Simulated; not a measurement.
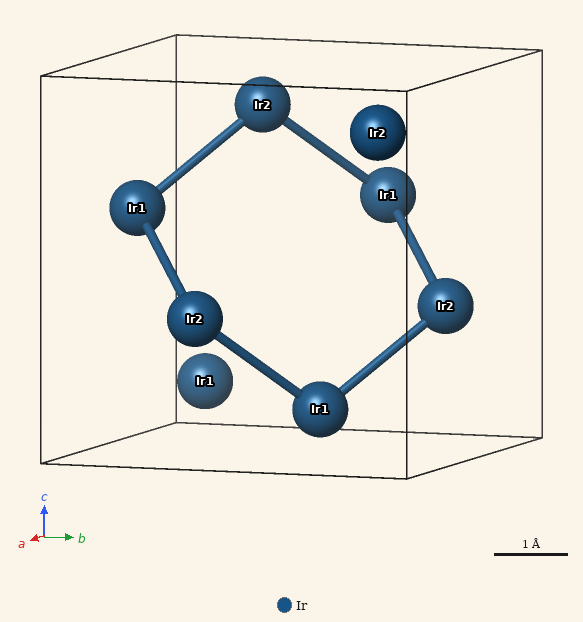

**Figure 1.** The structure as given in the input (ball-and-stick view of the cell 4 times as large as that of the calculation, set on its symmetry axes, seen slightly off an axis; atoms are numbered from 1 in the order of the input).

**Two runs on Ir**

System: Ir (Fd-3m, 2 atoms in the cell).
Method of the first run: DFT, RPBE, plane waves (420 eV) with PAW, scalar-relativistic, no spin polarisation.

Text and figures count atoms from 1; the logs count them from 0 in places.

The input, the first run:
```yaml
crystal:
  lattice:
    - [0.0, 2.6829885531, 2.6829885531]
    - [2.6829885531, 0.0, 2.6829885531]
    - [2.6829885531, 2.6829885531, 0.0]
  atoms:
    - { symbol: Ir, position: [0.125, 0.125, 0.125] }
    - { symbol: Ir, position: [0.875, 0.875, 0.875] }
hamiltonian:
  xc: rpbe
  pseudopotentials:
    kind: paw
    paw:
      Ir: "pseudopotentials/Ir.paw"
basis:
  ecutwfc: 420
  fft_grid_basis: typed
kpoints:
  mp_grid: { grid: [11, 11, 11], shift: [0, 0, 0] }
magnetization:
  spin_polarized: false
scf:
  occupations: { method: fermi_dirac, width: 0.1 }
  lower_state_search: "off"
output:
  stress: true
```

Hardware: 2 threads of an Arm (aarch64) CPU, shared host.

Output, shortened to warnings, some set-up lines, iterations and results (the first run):
```
Basis set: ecut = 420 eV, 749 PW (Γ)
Symmetry: 48 space group operations
k-points: 56 of 1331
Initial density: superposition of atomic densities (neutral atoms: chi_scale 0, normalization atom), corrected by the library's trained network
[...]
SCF iter   1: F=—  HF=-23895.242486 eV  |F-HF|=—  |Δ(HF+E_count)|=         —  Δρ=1.26e-2  dr2=4.20e-2  ethr=1.77e-3  ⟨swp⟩=5.2  Hψ=4947  notcnv=0
SCF iter   2: F=—  HF=-23895.237146 eV  |F-HF|=—  |Δ(HF+E_count)|=   5.34e-3  Δρ=6.54e-3  dr2=1.20e-2  ethr=1.24e-4  ⟨swp⟩=1.0  Hψ=1638  notcnv=0
SCF iter   3: F=—  HF=-23895.235790 eV  |F-HF|=—  |Δ(HF+E_count)|=   1.36e-3  Δρ=9.11e-4  dr2=3.39e-4  ethr=3.54e-5  ⟨swp⟩=2.0  Hψ=1696  notcnv=0
SCF iter   4: F=—  HF=-23895.235798 eV  |F-HF|=—  |Δ(HF+E_count)|=   7.45e-6  Δρ=2.34e-4  dr2=3.24e-5  ethr=9.97e-7  ⟨swp⟩=2.1  Hψ=1624  notcnv=0
SCF iter   5: F=—  HF=-23895.235808 eV  |F-HF|=—  |Δ(HF+E_count)|=   9.62e-6  Δρ=7.12e-5  dr2=1.53e-6  ethr=9.53e-8  ⟨swp⟩=2.0  Hψ=1674  notcnv=0
SCF iter   6: F=—  HF=-23895.235810 eV  |F-HF|=—  |Δ(HF+E_count)|=   2.96e-6  Δρ=2.39e-5  dr2=1.63e-7  ethr=4.51e-9  ⟨swp⟩=2.0  Hψ=1682  notcnv=0
SCF iter   7: F=-23895.235811 eV  HF=-23895.235811 eV  |F-HF|=7.85e-9  |Δ(HF+E_count)|=   5.31e-7  Δρ=3.51e-6  dr2=2.88e-9  ethr=2.94e-10  ⟨swp⟩=4.1  Hψ=3850  notcnv=0
SCF 1 converged in 7 iterations: F = -23895.235811 eV  dr2 = 2.88e-9
SCF converged after 7 iterations
Free energy (F): -23895.235811 eV
Harris-Foulkes:  -23895.235811 eV  (|F-HF|=7.85e-9)
Internal energy: -23895.179683 eV  (E = F + TS)
E sigma→0 (E₀):  -23895.207747 eV
Entropy (-TS):   -0.056128 eV (-28.064 meV/atom)
Fermi energy:    17.955235 eV
--- Per-component energies (eV) ---
  E_band       = -440.665451
  E_kinetic    = 1246.669049
  E_local      = -3431.204942  (includes V_loc(G=0)·N_el)
  E_nonlocal   = 148.024088
  E_hartree    = 1329.275038
  E_xc         = -535.246531
  E_vxc        = -598.263056  (∫ρ·V_xc dr)
  E_paw        = -18474.988601  (= ΣΔE_a)
  E_vpaw       = -464.439263  (= ΣTr[D̂ρ^β])
  E_aug_tail   = 0.000148  (compensation charges beyond the density's cutoff)
  E_ewald      = -4177.644888
  E_core_change = -0.063044  (= ΣΔE_core)
  E_smearing   = -0.056128  (= −TS)
  E_closure    = 0.000000  (closes the sum)
  Σ components = -23895.235811   (vs F -23895.235811, Δ=0.00e0)
--- Stress (GPa, compression-positive) ---
       30.164506      -0.000000       0.000000
       -0.000000      30.164506       0.000000
        0.000000       0.000000      30.164506
  P = ⅓ Tr σ = 30.1645 GPa (301.645 kbar)
```

For the second run the input was changed thus:
```diff
-    - [0.0, 2.6829885531, 2.6829885531]
-    - [2.6829885531, 0.0, 2.6829885531]
-    - [2.6829885531, 2.6829885531, 0.0]
+    - [0.0, 2.8725384298, 2.8725384298]
+    - [2.8725384298, 0.0, 2.8725384298]
+    - [2.8725384298, 2.8725384298, 0.0]
```

How does the second run compare with the first run?

With the same functional and potentials, the second run lies 151.2 meV per atom lower. The pressure goes from 30.16 to −10.95 GPa. The volume per atom goes from 19.31 to 23.70 Å³. The SCF takes 6 iterations against 7. The plane waves at Γ go from 749 to 941.

Output, shortened to warnings, some set-up lines, iterations and results (the second run):
```
Basis set: ecut = 420 eV, 941 PW (Γ)
Symmetry: 48 space group operations
k-points: 56 of 1331
Initial density: superposition of atomic densities (neutral atoms: chi_scale 0, normalization atom), corrected by the library's trained network
[...]
SCF iter   1: F=—  HF=-23895.534462 eV  |F-HF|=—  |Δ(HF+E_count)|=         —  Δρ=1.01e-2  dr2=1.91e-2  ethr=1.77e-3  ⟨swp⟩=5.3  Hψ=4821  notcnv=0
SCF iter   2: F=—  HF=-23895.538496 eV  |F-HF|=—  |Δ(HF+E_count)|=   4.03e-3  Δρ=2.89e-3  dr2=2.79e-3  ethr=5.62e-5  ⟨swp⟩=2.0  Hψ=2338  notcnv=0
SCF iter   3: F=—  HF=-23895.538261 eV  |F-HF|=—  |Δ(HF+E_count)|=   2.36e-4  Δρ=7.48e-4  dr2=2.76e-4  ethr=8.22e-6  ⟨swp⟩=2.0  Hψ=2058  notcnv=0
SCF iter   4: F=—  HF=-23895.538250 eV  |F-HF|=—  |Δ(HF+E_count)|=   1.01e-5  Δρ=1.64e-4  dr2=1.24e-5  ethr=8.13e-7  ⟨swp⟩=2.0  Hψ=1683  notcnv=0
SCF iter   5: F=—  HF=-23895.538267 eV  |F-HF|=—  |Δ(HF+E_count)|=   1.63e-5  Δρ=2.24e-5  dr2=2.00e-7  ethr=3.65e-8  ⟨swp⟩=2.0  Hψ=1701  notcnv=0
SCF iter   6: F=-23895.538267 eV  HF=-23895.538267 eV  |F-HF|=2.47e-9  |Δ(HF+E_count)|=   5.39e-7  Δρ=2.40e-6  dr2=3.03e-9  ethr=2.94e-10  ⟨swp⟩=4.3  Hψ=3932  notcnv=0
SCF 1 converged in 6 iterations: F = -23895.538267 eV  dr2 = 3.03e-9
SCF converged after 6 iterations
Free energy (F): -23895.538267 eV
Harris-Foulkes:  -23895.538267 eV  (|F-HF|=2.47e-9)
Internal energy: -23895.452172 eV  (E = F + TS)
E sigma→0 (E₀):  -23895.495220 eV
Entropy (-TS):   -0.086095 eV (-43.048 meV/atom)
Fermi energy:    13.453838 eV
--- Per-component energies (eV) ---
  E_band       = -566.898970
  E_kinetic    = 1234.105817
  E_local      = -3846.857791  (includes V_loc(G=0)·N_el)
  E_nonlocal   = 146.543264
  E_hartree    = 1476.575504
  E_xc         = -530.379317
  E_vxc        = -591.464801  (∫ρ·V_xc dr)
  E_paw        = -18473.401644  (= ΣΔE_a)
  E_vpaw       = -462.379985  (= ΣTr[D̂ρ^β])
  E_aug_tail   = 0.000135  (compensation charges beyond the density's cutoff)
  E_ewald      = -3901.975095
  E_core_change = -0.063044  (= ΣΔE_core)
  E_smearing   = -0.086095  (= −TS)
  E_closure    = 0.000000  (closes the sum)
  Σ components = -23895.538267   (vs F -23895.538267, Δ=0.00e0)
--- Stress (GPa, compression-positive) ---
      -10.949670      -0.000000       0.000000
        0.000000     -10.949670       0.000000
       -0.000000      -0.000000     -10.949670
  P = ⅓ Tr σ = -10.9497 GPa (-109.497 kbar)
```

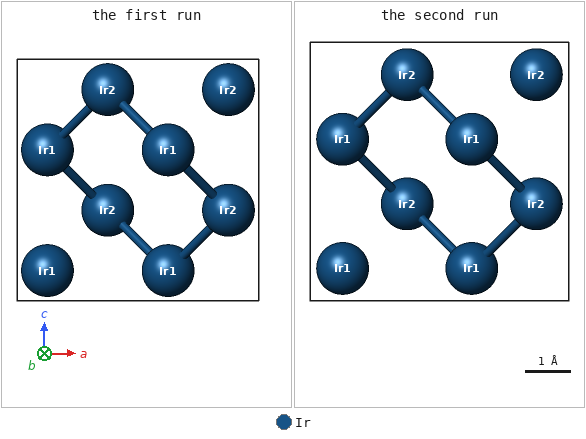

**Figure 2.** The two input geometries at one scale (ball-and-stick view of the cell 4 times as large as that of the calculation, set on its symmetry axes, along the b axis). No atom moves by more than 0.005 Å relative to the cell. Cell: a = b = c 5.366 → 5.745 Å (+7.1 %). Volume +22.7 %. Among the contacts that change: Ir1–Ir2 2.324 → 2.488 Å.

The two runs side by side:

| quantity | the first run | the second run |
| --- | --- | --- |
| outcome | converged | converged |
| free energy per atom (eV) | −11947.6179 | −11947.7691 |
| energy per atom, smearing taken to zero (eV) | −11947.6039 | −11947.7476 |
| pressure (GPa) | 30.16 | −10.95 |
| volume per atom (Å³) | 19.31 | 23.70 |
| SCF iterations | 7 | 6 |
| irreducible k-points | 56 | 56 |
| plane waves at Γ | 749 | 941 |
| wall time (shared host) | 2 s | 2.2 s |

For both runs: Spin–orbit coupling is left out, which matters for Ir. For the first run: The cell is under a pressure of 30 GPa at this level, so it is not at its volume of zero pressure. For the second run: The cell is under a tension of 10.9 GPa at this level, so it is not at its volume of zero pressure.
